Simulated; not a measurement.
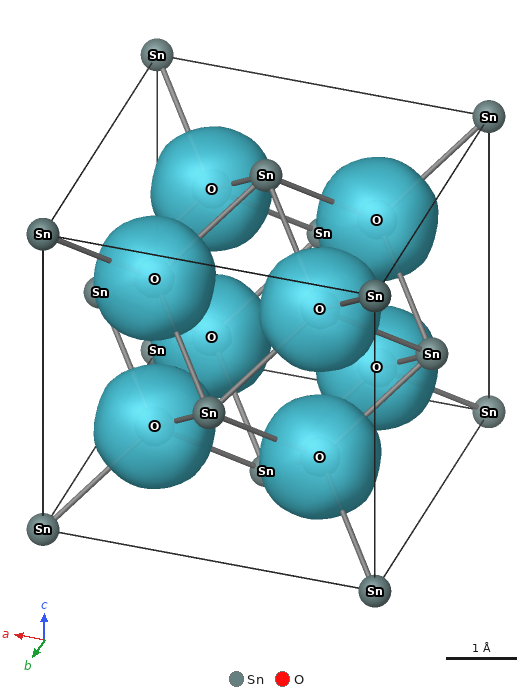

The picture shows: SnO$_{2}$. Isosurface of the electron localisation function at 0.6 (cyan), seen at an oblique angle. Only the valence region is drawn (cores and ρ < 0.01 e/Å³ removed). Sticks mark near contacts.

Space group Fm-3m; started from the fluorite prototype, which need not be the ambient phase; computed pressure about 9 GPa in this cell.

Level of theory: DFT, PBE, plane waves, PAW.

```
CELL_PARAMETERS angstrom
5.06693 0.00000 0.00000
0.00000 5.06693 0.00000
0.00000 0.00000 5.06693
ATOMIC_POSITIONS crystal
Sn 0.00000 0.00000 0.00000
Sn 0.50000 0.50000 0.00000
Sn 0.50000 0.00000 0.50000
Sn 0.00000 0.50000 0.50000
O 0.25000 0.25000 0.25000
O 0.75000 0.75000 0.25000
O 0.75000 0.25000 0.75000
O 0.25000 0.75000 0.75000
O 0.75000 0.25000 0.25000
O 0.25000 0.75000 0.25000
O 0.25000 0.25000 0.75000
O 0.75000 0.75000 0.75000
```

Describe the localisation domains.

Answer. At this value the surface marks out eight regions wrapped around O (the valence shell of each), counted in one cell of 12 atoms. Any copies at cell faces, edges or corners count once. Along the contacts the grid gives the following. Sn–O (2.19 Å): the ELF peaks at about 0.85 in the valence shell of O, 0.6 Å from its nucleus, and is about 0.25 at the midpoint; no localised pair shows between them.

Does the calculation give a band gap?

Answer. It is gapped, with a Kohn–Sham gap of 0.29 eV on the k-point mesh (the band edges may lie off the mesh, which would make the gap smaller).

Timing: the PBE single point behind this (3 atoms in its input) took 0.92 s (wall time) on 4 threads of Intel Xeon at 2.7 GHz, with a peak memory of 0.33 GiB. Command: `dft run input.yaml --threads 4 --pin off --max-ram 4608MiB --backend cpu --events-out ev --progress --plain --runs-dir out`. The host was shared, so the time is rough. The program was a development build.
